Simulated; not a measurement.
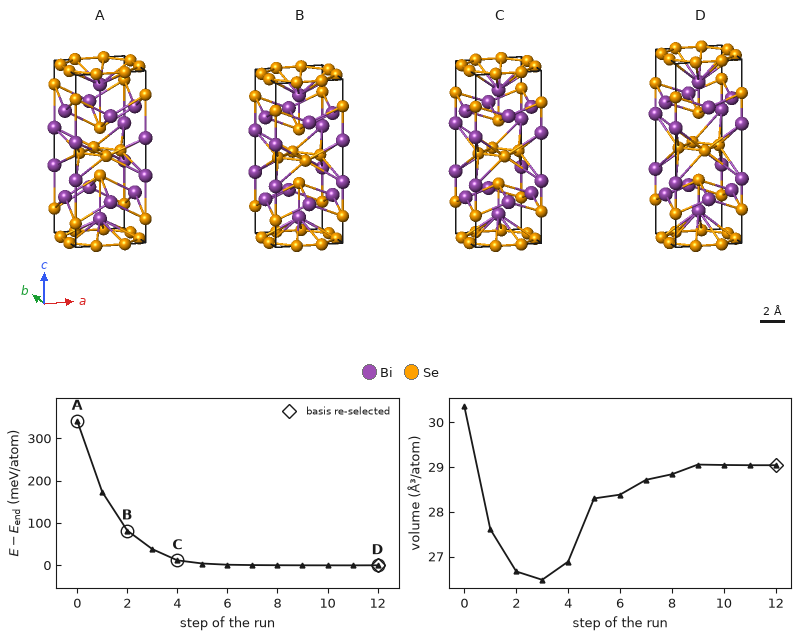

Frames of a relaxation of crystalline Bi₂Se₃ (built on the K2Ga3-139 type type), marked on the history of the run. The picture is a ball-and-stick view of the conventional cell (2 times the calculation's cell), seen slightly off an axis. Lengths and directions refer to the drawn axes.

The calculation used an electronic-structure code, DFT, PBEsol, plane waves, PAW. Set-up: plane-wave cutoff 420 eV; k-point mesh 6 × 6 × 6; occupations fermi dirac; smearing width 0.03 eV; no spin polarisation; cell and atoms relaxed; force threshold 0.01 eV/Å; at most 120 steps.

**Describe the path.**

Over 11 accepted moves (12 points after the start) the energy falls by 341 meV per atom. The largest force component goes from 1.4 to 0.0036 eV/Å. The pressure goes from −4.17 to 0.00 GPa. The SCF was repeated once at an unchanged geometry on a basis and grid sized afresh for the cell, which shifted the energy by 0.2 meV per atom at most. The largest moves relative to the cell, 0.72 Å, are those of Se atoms. Largest moves by element: Se 0.72 Å, Bi 0.66 Å. The drawn cell changes as follows: a = b 6.315 → 5.976 Å (−5.4 %), c 15.224 → 16.262 Å (+6.8 %); the volume changes by −4.3 %. Near-neighbour distances that change, for instance: Bi–Se 3.836 → 2.720 Å, Se–Se 2.812 → 3.481 Å, Bi–Se 3.584 → 3.182 Å, Se–Se 2.596 → 2.353 Å. The space group stays I4/mmm (No. 139). Cost: 3.6 min on 4 threads of Arm Neoverse V1, on a shared host, peak memory 1.4 GiB. Energy changes below include the shifts from bases selected anew. From step 0 to 2: Se atoms move most (0.37 Å), volume −12.1 %, energy −259 meV per atom. From step 2 to 4: Se atoms move most (0.29 Å), volume +0.8 %, energy −70.5 meV per atom. From step 4 to 12: Bi atoms move most (0.17 Å), volume +8.0 %, energy −11.7 meV per atom.

```csv
step,"E − E(0), meV/atom","largest force component, eV/Å","pressure, GPa","volume, Å³/atom",note
0,0.00,1.4234,-4.17,30.356,
1,-168.15,1.4786,-2.16,27.611,
2,-259.32,1.0911,-0.17,26.668,
3,-303.26,0.3937,2.06,26.481,
4,-329.82,0.1636,2.08,26.888,
5,-337.28,0.1423,-0.27,28.300,
6,-340.17,0.0998,-0.07,28.384,
7,-341.00,0.1475,0.35,28.715,
8,-341.36,0.0740,0.11,28.840,
9,-341.55,0.0805,-0.02,29.056,
10,-341.63,0.0368,-0.02,29.047,
11,-341.66,0.0033,0.00,29.042,
12,-341.50,0.0036,0.00,29.042,"same geometry, new basis"
```
